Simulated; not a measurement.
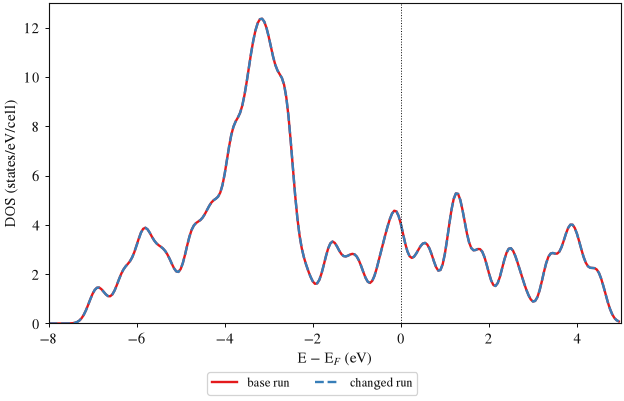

Densities of states of two runs on NiSb2, space group P4_2/mnm (No. 136), 6 atoms in the cell, each from its own Fermi level, built from the levels of each run's k mesh with Gaussians 0.4 eV wide, which blur the band edges.

Base run: DFT with r2SCAN, PAW plane waves, no spin polarisation, 3×3×5 k mesh, 500 eV cutoff.

The second run changes basis.ecutwfc from 500 eV to 44.1 Ry and scf.initial_density.chi_scale from the default to 0.1.

What do the changes do to the electronic structure?

Almost nothing at this scale: the two curves lie nearly on top of each other. Both runs have no gap on their mesh. The free energy falls by 0.9 meV an atom.

On the base run: The run has no spin polarisation, so a magnetic state may lie lower. The structure was built from a prototype or by substitution, so it need not be a known phase. The atoms aren't at rest in this cell (largest force 0.8 eV/Å), so the relaxed material can differ.

Of two timed runs behind this (inputs of 6 atoms), the shorter took 12 s of wall time and the longer 23 s, on one thread (processor not recorded). Launch command: `dft run input.yaml --threads 1 --pin off --max-ram 2560MiB --backend cpu --events-out ev --progress --plain --runs-dir out`. The program was a development build.
